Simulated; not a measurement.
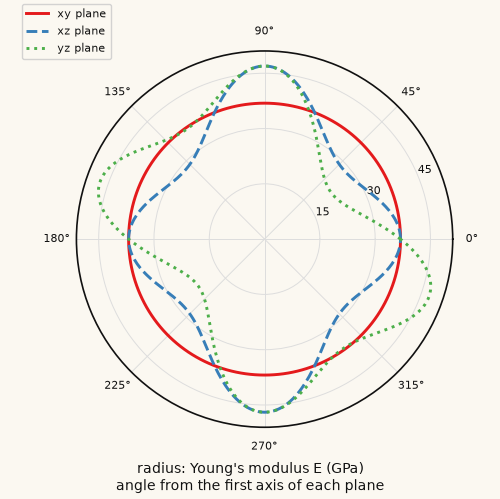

The figure shows the Young's modulus as a function of direction in the xy, xz and yz planes.

Computed with an electronic-structure code: elastic stress-strain coefficients at zero temperature from small strains of the given cell, Voigt order xx yy zz yz xz xy, Cartesian axes of the cell vectors; plane waves with PAW datasets, Γ-centred k mesh. Level: PBE, no spin polarisation.

**For which of these solids was it computed?**
A. InGa₃N₄, P-4m2 (No. 115), 12.7 Å³/atom, ions relaxed
B. Cd₂HgTe₃, P3m1 (No. 156), 36.4 Å³/atom, ions relaxed
C. MoW₅, P4/mmm (No. 123), 16.1 Å³/atom, ions relaxed

B, Cd₂HgTe₃: E along x, y, z: 36.9, 36.9, 47 GPa. The others give: InGa₃N₄, E along x, y, z: 229, 229, 141 GPa; MoW₅, E along x, y, z: 400, 400, 400 GPa.

For Cd₂HgTe₃, limits of the calculation: metal sensitive to the k mesh.

For MoW₅, limits of the calculation: metal sensitive to the k mesh.

Timing: 3 timed runs behind this (PBE elastic-constant; inputs of 6 to 8 atoms) took 3.2 to 17 min of wall time each, on 4 threads of Intel Xeon 6975P-C (Granite Rapids). The hosts were shared, and the program was a development build.
